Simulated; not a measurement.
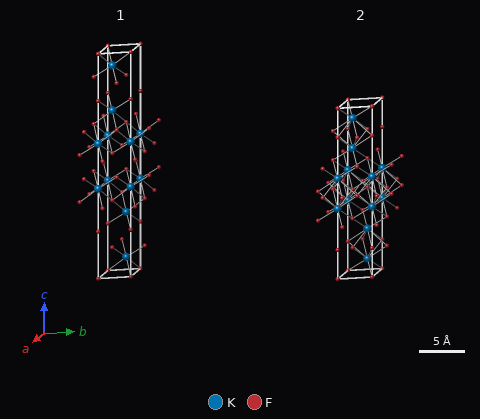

Two geometries of crystalline K2F3 (built on the tetradymite_166 type), drawn at one scale. One is the start of a relaxation, the other its converged end. Style: ball-and-stick. Shown: the conventional cell (3 times the calculation's cell), slightly off an axis. Lengths and directions refer to the drawn axes.

All numbers below come from DFT PBE, scalar-relativistic, plane waves, PAW. Set-up: plane-wave cutoff 420 eV; k-point mesh 12 × 12 × 12; occupations gaussian; smearing width 0.1 eV; collinear spin; cell and atoms relaxed; force threshold 0.01 eV/Å; at most 80 steps.

Question: Which of the two is the end point?

Answer: Structure 2 is the relaxed one. Case: tetradymite type (R-3m, No. 166). The largest moves relative to the cell, 0.78 Å, are those of F atoms. Largest moves by element: F 0.78 Å, K 0.24 Å. The drawn cell changes as follows: a = b 3.759 → 3.978 Å (+5.8 %), c 26.137 → 19.860 Å (−24.0 %); the volume changes by −14.9 %. Some distances before and after: K–K 5.227 → 3.499 Å, F–K 4.318 → 2.933 Å, F–K 2.635 → 2.842 Å, F–K 2.783 → 2.776 Å. New near contacts form: F–K (4.32 → 2.93 Å). Bond angles that change, for instance: K–F–K 95.0° → 88.5°, K–F–K 85.0° → 91.5°, F–K–F 85.0° → 91.5°. The space group stays R-3m (No. 166). Over 15 accepted moves (18 points after the start) the energy falls by 0.624 eV per cell of the calculation. Largest force component: 0.25 eV/Å at the start, 0.00071 eV/Å at the end. The pressure goes from −0.19 to 0.00 GPa. The SCF was repeated 3 times at an unchanged geometry on a basis and grid sized afresh for the cell, which shifted the energy by 12.5 meV per cell of the calculation at most.

The PBE cell relaxation behind this (5 atoms in its input) took 10 min on one thread of Intel Xeon 6975P-C (Granite Rapids), with a peak memory of 0.95 GiB. Launch command: `dft run input.yaml --threads 1 --pin off --max-ram 2560MiB --backend cpu --events-out ev --progress --plain --runs-dir out`. The host was shared, and the program was a development build.
